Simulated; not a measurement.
## Al$_{48}$N$_{47}$: geometry relaxation (part 3 of 3)

Al$_{48}$N$_{47}$ (defect cell, 95 atoms in the cell); DFT, PBEsol, PAW, plane waves; cutoff 420 eV, 1×1×1 k-mesh, Fermi–Dirac smearing of 0.01 eV.

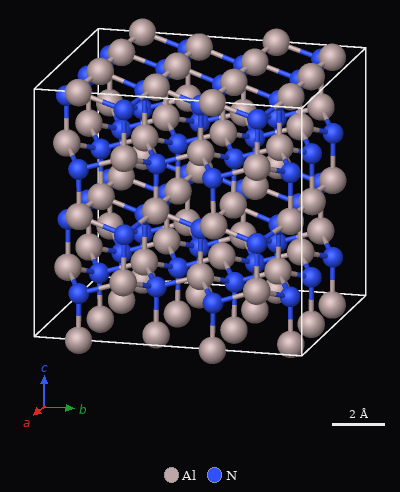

The starting structure (ball-and-stick view of the cell of the calculation, seen slightly off an axis).

## Output, continued
```
  k-point 0 ↑: bands = ["-7.9865", "-7.6166", "-7.5381", "-7.4761", "-7.1910", "-7.1518", "-7.0644", "-6.9431", "-6.7789", "-6.7540", ... 75 levels left out ..., "2.9099", "2.9868", "3.0785", "3.2416", "3.3115", "3.3418", "3.3875", "3.4562", "3.5080", "3.5298", "3.5879", "3.6216", "3.6817", "3.7268", "3.8369", "3.8476", "3.9808", "3.9855", "4.0266", "4.0561", "4.2767", "4.2968", "4.3326", "4.4039", "4.4267", "4.4573", "4.4716", "4.4975", "4.5709",
      "4.5989", "4.6109", "4.6348", "4.6695", "4.6868", "4.6949", "4.7322", "4.7573", "4.8136", "4.8383", "4.8603", "4.9392", "4.9552", "4.9964", "5.0620", "5.1077", "5.1752", "5.2378", "5.2692", "5.2876", "5.3037", "5.3233", "5.3417", "5.3667", "5.3860", "5.4244", "5.4538", "5.4618", "5.4829", "5.4975", "5.5411", "5.5904", "5.6019", "5.6381", "5.6563", "5.6713", "5.6776", "5.7012", "5.7276", "5.7611",
      "5.7987", "5.8047", "5.8529", "5.8870", "5.9025", "5.9328", "5.9597", "6.0011", "6.0183", "6.0412", "6.0534", "6.0772", "6.0856", "6.0985", "6.1128", "6.1192", "6.1305", "6.1415", "6.1513", "6.1739", "6.1864", "6.1953", "6.2223", "6.2505", "6.2695", "6.2870", "6.3751", "6.3902", "6.4184", "6.4501", "6.5650", "6.6133", "6.6586", "6.7353", "7.0604", "10.1357", "10.9739", "11.0476", "11.9533", "12.0541",
      "12.1922", "12.2178", "12.3004", "12.3602", "12.4452", "12.4898", "12.6139", "12.7737", "12.8236", "12.8568", "12.9155", "12.9481", "12.9846", "12.9909", "13.0294", "13.0524", "13.0944", "13.1116", "13.1283", "13.1572", "13.1878", "13.2211", "13.2420", "13.2810", "13.2842", "13.3990", "13.4554", "13.5770", "13.6439", "13.6886", "13.7338", "13.8008", "13.9268", "13.9907", "14.0275", "14.0565", "14.1168", "14.1723", "14.2712", "14.3713",
      "14.4382", "14.6497", "14.7501", "14.8289", "14.9259", "15.0158", "15.1092", "15.1924", "15.2496", "15.2959", "15.3620", "15.4197", "15.4384", "15.5251", "15.5690", "15.5748", "15.6395", "15.6906", "15.7762", "15.7915", "15.8132", "15.8245", "15.8565", "15.8671", "15.9083", "15.9331", "15.9833", "16.0439", "16.1209", "16.2349", "16.2875", "16.3851", "16.4391", "16.4636", "16.5322", "16.5692", "16.5997", "16.6729", "16.6875", "16.7190",
      "16.7382", "16.7566", "16.7893", "16.7995", "16.8272", "16.8624", "16.8725", "16.9247", "16.9714", "17.0944", "17.2015"]
  k-point 0 ↓: bands = ["-7.9795", "-7.6084", "-7.5322", "-7.4677", "-7.1847", "-7.1419", "-7.0557", "-6.9346", "-6.7696", "-6.7465", ... 75 levels left out ..., "2.9277", "3.0016", "3.0863", "3.2524", "3.3224", "3.3498", "3.3988", "3.4700", "3.5157", "3.5401", "3.5999", "3.6396", "3.6908", "3.7380", "3.8492", "3.8655", "3.9913", "3.9927", "4.0412", "4.0674", "4.2839", "4.3108", "4.3480", "4.4128", "4.4391", "4.4675", "4.4769", "4.5058", "4.5788",
      "4.6110", "4.6207", "4.6394", "4.6741", "4.6966", "4.7030", "4.7403", "4.7648", "4.8260", "4.8457", "4.8671", "4.9524", "4.9691", "5.0058", "5.0715", "5.1161", "5.1830", "5.2487", "5.2763", "5.2949", "5.3147", "5.3327", "5.3508", "5.3779", "5.3960", "5.4309", "5.4595", "5.4694", "5.4900", "5.5082", "5.5504", "5.5995", "5.6086", "5.6465", "5.6644", "5.6766", "5.6859", "5.7108", "5.7337", "5.7692",
      "5.8101", "5.8171", "5.8604", "5.8943", "5.9142", "5.9418", "5.9669", "6.0070", "6.0272", "6.0509", "6.0607", "6.0838", "6.0929", "6.1030", "6.1193", "6.1245", "6.1364", "6.1478", "6.1568", "6.1805", "6.1945", "6.2007", "6.2275", "6.2575", "6.2764", "6.2927", "6.3822", "6.3972", "6.4251", "6.4564", "6.5715", "6.6220", "6.6644", "6.7422", "7.2836", "10.8556", "11.0710", "11.1565", "11.9687", "12.0899",
      "12.2160", "12.2681", "12.3312", "12.3887", "12.4792", "12.5339", "12.6293", "12.7988", "12.8434", "12.8817", "12.9325", "12.9609", "13.0008", "13.0130", "13.0551", "13.0721", "13.1043", "13.1210", "13.1610", "13.1744", "13.2111", "13.2317", "13.2562", "13.2943", "13.3080", "13.4176", "13.4687", "13.5904", "13.6646", "13.7082", "13.7541", "13.8272", "13.9493", "14.0088", "14.0450", "14.0741", "14.1270", "14.1961", "14.3035", "14.4062",
      "14.4668", "14.6874", "14.7843", "14.8598", "14.9453", "15.0352", "15.1226", "15.2202", "15.2696", "15.3118", "15.3751", "15.4381", "15.4594", "15.5399", "15.5819", "15.6002", "15.6643", "15.7094", "15.7904", "15.8033", "15.8274", "15.8426", "15.8667", "15.8941", "15.9200", "15.9445", "15.9993", "16.0733", "16.1399", "16.2575", "16.3082", "16.4035", "16.4500", "16.4773", "16.5568", "16.5819", "16.6106", "16.6918", "16.7050", "16.7278",
      "16.7554", "16.7697", "16.8017", "16.8072", "16.8409", "16.8756", "16.8902", "16.9363", "16.9897", "17.1371", "17.2203"]
--- Relaxed structure (9 steps of the walk, 7 accepted, 0 SCFs on fresh bases) ---
  F+E_penalty+E_count = -43101.56387682 eV   max|allowed force component| = 9.864e-3 eV/Å
  atoms:
    - { symbol: Al, position: [0.16645443080751454, 0.08477160031402214, 0.248580909423508] }
    - { symbol: Al, position: [0.1670435703006693, 0.08343222189340116, 0.748345173272018] }
    - { symbol: Al, position: [-6.053275794402423e-5, 0.3337493160582043, 0.24892219892693881] }
    - { symbol: Al, position: [1.000613006568407, 0.3333259445107023, 0.748424908920112] }
    - { symbol: Al, position: [0.49981959345800214, 0.08388964629963239, 0.24875356807884472] }
    - { symbol: Al, position: [0.500058663423604, 0.08358295065226315, 0.7486878326761658] }
    - { symbol: Al, position: [0.33413194135149415, 0.3357719529712981, 0.24997336473345108] }
    - { symbol: Al, position: [0.33333918978221194, 0.33281872999790585, 0.7495035129830935] }
    - { symbol: Al, position: [0.1644893344793006, 0.5841049198079656, 0.24701128863973687] }
    - { symbol: Al, position: [0.16814046554591375, 0.583178395164704, 0.7449766704548958] }
    - { symbol: Al, position: [-0.0008285946859422342, 0.833910387263108, 0.24785482809793424] }
    - { symbol: Al, position: [0.9999867048368198, 0.833497145442222, 0.7482496441984818] }
    - { symbol: Al, position: [0.832594140231685, 0.08335805555404062, 0.24884668563305895] }
    - { symbol: Al, position: [0.8337445621651822, 0.08311545093430409, 0.7487379948953922] }
    - { symbol: Al, position: [0.6667872236436346, 0.33413539803181325, 0.2485406449994687] }
    - { symbol: Al, position: [0.6679111748358877, 0.33276849883527804, 0.7503932413688885] }
    - { symbol: Al, position: [0.49076377046483555, 0.5882770887609872, 0.2480641617588451] }
    - { symbol: Al, position: [0.5019822328350633, 0.5826137207251957, 0.7468469761369834] }
    - { symbol: Al, position: [0.33159917325115024, 0.8349896552295628, 0.24695339950682443] }
    - { symbol: Al, position: [0.33402682148001045, 0.8330799398060017, 0.7449707357500219] }
    - { symbol: Al, position: [0.8320145464887436, 0.5834459834866298, 0.24802544026808446] }
    - { symbol: Al, position: [0.834836309540086, 0.5832730250438176, 0.7499251859645057] }
    - { symbol: Al, position: [0.6644816753236455, 0.8322458639076586, 0.24978943443225002] }
    - { symbol: Al, position: [0.6670493979568944, 0.8340329672561997, 0.7493416760664067] }
    - { symbol: Al, position: [0.9998653074953905, 0.1665463067180894, 0.4986419911677962] }
    - { symbol: Al, position: [-0.00016082220094855643, 0.1669472639622089, 0.9987108757004678] }
    - { symbol: Al, position: [0.3354189503033396, 0.16883207286633053, 0.4986087556947582] }
    - { symbol: Al, position: [0.3332362326393309, 0.16741902640597955, 0.9994048806364096] }
    - { symbol: Al, position: [0.16836370515801286, 0.4170789388221454, 0.4982404587489375] }
    - { symbol: Al, position: [0.1665301615945041, 0.4172759321093816, 0.9980335201507406] }
    - { symbol: Al, position: [0.0003856580902059429, 0.6676714203894393, 0.49811274523755456] }
    - { symbol: Al, position: [0.9999782559412296, 0.667153640965489, 0.9975785994102467] }
    - { symbol: Al, position: [0.667371593634093, 0.16547178081251665, 0.4990287536185615] }
    - { symbol: Al, position: [0.6664794074299237, 0.16677116025478458, -0.0009964256481816436] }
    - { symbol: Al, position: [0.5102087694472546, 0.4212667125698035, 0.502810847287425] }
    - { symbol: Al, position: [0.4997722558301202, 0.41807423202334015, -0.0011898950140429333] }
    - { symbol: Al, position: [0.3350111773139125, 0.6665521588731872, 0.488602288270405] }
    - { symbol: Al, position: [0.3314313657177395, 0.6678909441745697, 0.994005479588257] }
    - { symbol: Al, position: [0.1657891960150358, 0.9182913729916569, 0.49802543070154703] }
    - { symbol: Al, position: [0.16639331525386228, 0.9172169297828444, 0.997392313215523] }
    - { symbol: Al, position: [0.8338795082195276, 0.4169482080646223, 0.4988962723121882] }
    - { symbol: Al, position: [0.8337132396119228, 0.4168135282797207, 0.9991899679727102] }
    - { symbol: Al, position: [0.6661459730410981, 0.657217791467028, 0.5023823508785398] }
    - { symbol: Al, position: [0.6652362866590207, 0.6666849006823474, 0.9985568036803302] }
    - { symbol: Al, position: [0.4998913925959241, 0.9158488128429949, 0.4983054378151917] }
    - { symbol: Al, position: [0.49923957325184826, 0.9170200605070139, 0.9979353833051805] }
    - { symbol: Al, position: [0.8317627056873215, 0.9142540056791928, 0.4985710437984839] }
    - { symbol: Al, position: [0.8326257662955479, 0.9167825349624613, 0.9992986823814205] }
    - { symbol: N, position: [-0.0007712092531643607, 0.16710514859570014, 0.18974935074666968] }
    - { symbol: N, position: [1.0001575258614708, 0.1665757493458097, 0.689650640328015] }
    - { symbol: N, position: [0.3334873540569278, 0.16855447630975953, 0.19070385999508357] }
    - { symbol: N, position: [0.33357640358204965, 0.16675918760924918, 0.6894384148157587] }
    - { symbol: N, position: [0.16648634946362964, 0.4173522614227234, 0.18926294631789856] }
    - { symbol: N, position: [0.16739650811476978, 0.4161944213616513, 0.6889305807529492] }
    - { symbol: N, position: [-0.0019539720621930493, 0.6673896456967241, 0.18830508588608932] }
    - { symbol: N, position: [1.0008045148120053, 0.6668932139467311, 0.6888782256360073] }
    - { symbol: N, position: [0.6661592406827477, 0.16725518193604708, 0.18960086626803635] }
    - { symbol: N, position: [0.6672160724536529, 0.1665712306440975, 0.6900984664808211] }
    - { symbol: N, position: [0.5000691135962454, 0.42010137149414234, 0.19158128004756675] }
    - { symbol: N, position: [0.5005578090751623, 0.41476502282649746, 0.6934398988564924] }
    - { symbol: N, position: [0.3266072479615681, 0.6703075066215418, 0.18280590889163983] }
    - { symbol: N, position: [0.33658812395332866, 0.6655514056699798, 0.6824195561982079] }
    - { symbol: N, position: [0.16531094147395964, 0.9184588869852338, 0.18857394434384495] }
    - { symbol: N, position: [0.16655679774709423, 0.9167674966648013, 0.6886996376740765] }
    - { symbol: N, position: [0.8334884262320601, 0.4169186169445806, 0.18966527500793373] }
    - { symbol: N, position: [0.8338958586378571, 0.41678764902283577, 0.690173627719437] }
    - { symbol: N, position: [0.6630631833890915, 0.6656811331701288, 0.19117979442458602] }
    - { symbol: N, position: [0.6689450804735615, 0.6676983923547499, 0.6930256139453066] }
    - { symbol: N, position: [0.4990635374191796, 0.9172227323310247, 0.18914726873719812] }
    - { symbol: N, position: [0.5007135267172829, 0.9170713590678041, 0.6889702602241451] }
    - { symbol: N, position: [0.8313229493897103, 0.9163256628457096, 0.19043049142402957] }
    - { symbol: N, position: [0.8333702362928981, 0.9166688124044934, 0.6894092214292596] }
    - { symbol: N, position: [0.1678505923608764, 0.0853812809841279, 0.43953841409769173] }
    - { symbol: N, position: [0.16677431777155177, 0.08407349926782856, 0.9394438800179387] }
    - { symbol: N, position: [0.0013652324633111003, 0.333262418646116, 0.4398752159431349] }
    - { symbol: N, position: [4.6097497331735096e-5, 0.33352327041792856, 0.9394542613899162] }
    - { symbol: N, position: [0.5006745162382545, 0.0828377043670314, 0.43970387460127924] }
    - { symbol: N, position: [0.4996253115595541, 0.08384648165237243, 0.9397276407775701] }
    - { symbol: N, position: [0.3392633723788622, 0.33814387922261147, 0.4411951888898521] }
    - { symbol: N, position: [0.3332948778396297, 0.3338483456920178, 0.9406426534073837] }
    - { symbol: N, position: [0.1655738706096474, 0.5834132834908048, 0.4381032013081551] }
    - { symbol: N, position: [0.16588567438589757, 0.5834068203339404, 0.9359275547728035] }
    - { symbol: N, position: [0.9999014391277403, 0.833898465667, 0.43884309176014613] }
    - { symbol: N, position: [0.999402387099388, 0.8339045105576259, 0.9391756307016428] }
    - { symbol: N, position: [0.833307118136918, 0.08146310742301327, 0.43986560761834154] }
    - { symbol: N, position: [0.833166249032097, 0.08336153294374536, 0.9398649964470379] }
    - { symbol: N, position: [0.6697330297256625, 0.33087621780082455, 0.43868324792690017] }
    - { symbol: N, position: [0.6666583506447235, 0.3337376842584134, 0.9411941426379787] }
    - { symbol: N, position: [0.4988319946124456, 0.5841042141183885, 0.9383334772564504] }
    - { symbol: N, position: [0.3320519040315626, 0.8354196882716284, 0.4380029873697398] }
    - { symbol: N, position: [0.3328686845201886, 0.8342668596706645, 0.9359540974210343] }
    - { symbol: N, position: [0.8362606964504854, 0.5829658220277132, 0.43813013618647384] }
    - { symbol: N, position: [0.8328556799385747, 0.583548196715066, 0.9406667806040336] }
    - { symbol: N, position: [0.664161804218446, 0.8272562731582578, 0.44105733630834965] }
    - { symbol: N, position: [0.6660544029338664, 0.8336692838867951, 0.9404613283087271] }
--- Löwdin populations: 95 sites ---
  site symbol       q [e]    m [muB]
     0     Al      1.9269     0.0002
     1     Al      1.9247     0.0003
     2     Al      1.9252     0.0002
     3     Al      1.9254     0.0009
     4     Al      1.9262     0.0002
     5     Al      1.9241     0.0006
     6     Al      1.9318     0.0032
     7     Al      1.9247     0.0075
     8     Al      1.9266     0.0017
     9     Al      1.9283     0.0007
    10     Al      1.9245     0.0002
    11     Al      1.9255     0.0010
    12     Al      1.9258     0.0002
    13     Al      1.9253     0.0002
    14     Al      1.9243     0.0033
    15     Al      1.9238     0.0016
    16     Al      2.1761     0.1690
    17     Al      1.9488     0.0104
    18     Al      1.9270     0.0014
    19     Al      1.9283     0.0010
    20     Al      1.9241     0.0035
    21     Al      1.9235     0.0015
    22     Al      1.9310     0.0031
    23     Al      1.9248     0.0072
    24     Al      1.9265     0.0004
    25     Al      1.9254     0.0002
    26     Al      1.9263     0.0004
    27     Al      1.9259     0.0005
    28     Al      1.9286     0.0015
    29     Al      1.9252     0.0007
    30     Al      1.9272     0.0096
    31     Al      1.9256     0.0012
    32     Al      1.9276     0.0054
    33     Al      1.9254     0.0004
    34     Al      2.1901     0.1603
    35     Al      1.9264     0.0027
    36     Al      2.1772     0.1274
    37     Al      1.9313     0.0091
    38     Al      1.9269     0.0062
    39     Al      1.9256     0.0008
    40     Al      1.9317     0.0106
    41     Al      1.9247     0.0003
    42     Al      2.1929     0.1538
    43     Al      1.9261     0.0025
    44     Al      1.9290     0.0019
    45     Al      1.9252     0.0005
    46     Al      1.9283     0.0004
    47     Al      1.9253     0.0003
    48      N      6.0097     0.0002
    49      N      6.0100     0.0000
    50      N      6.0076     0.0000
    51      N      6.0110     0.0003
    52      N      6.0088     0.0007
    53      N      6.0122     0.0007
    54      N      6.0100     0.0006
    55      N      6.0096     0.0005
    56      N      6.0105     0.0009
    57      N      6.0097     0.0001
    58      N      5.9951     0.0016
    59      N      6.0083     0.0311
    60      N      6.0122     0.0546
    61      N      5.9884    -0.0027
    62      N      6.0091    -0.0001
    63      N      6.0099     0.0002
    64      N      6.0138     0.0005
    65      N      6.0072     0.0013
    66      N      5.9962     0.0018
    67      N      6.0076     0.0296
    68      N      6.0091     0.0012
    69      N      6.0121     0.0004
    70      N      6.0083     0.0001
    71      N      6.0112     0.0007
    72      N      6.0080     0.0014
    73      N      6.0095     0.0002
    74      N      6.0078     0.0002
    75      N      6.0102     0.0008
    76      N      6.0096     0.0003
    77      N      6.0096     0.0003
    78      N      5.9913    -0.0009
    79      N      6.0102     0.0019
    80      N      6.0049     0.0198
    81      N      6.0083     0.0024
    82      N      6.0111     0.0005
    83      N      6.0096     0.0002
    84      N      6.0075     0.0020
    85      N      6.0092    -0.0000
    86      N      6.0085     0.0293
    87      N      6.0095     0.0010
    88      N      6.0108    -0.0003
    89      N      6.0051     0.0182
    90      N      6.0084     0.0024
    91      N      6.0087     0.0300
    92      N      6.0095     0.0013
    93      N      5.9912    -0.0002
    94      N      6.0102     0.0021
  spilling = 0.008237 (of n_electrons = 379.000000)
```

## Summary

```tsv
quantity	value
outcome	converged
electrons treated	379
free energy	−43101.5639 eV
Fermi energy	10.496 eV
net moment of the cell	1.00 μB
largest force (length of the vector) at the end	0.011 eV/Å
hardware	8 threads of Arm Neoverse-V2, 18 GiB of memory available, shared host
wall time	3.3 min (CPU time 25 min)
peak memory	3 GiB
```

## Remarks

The k-point mesh may be coarse for a cell of this size, so the results may not be converged.
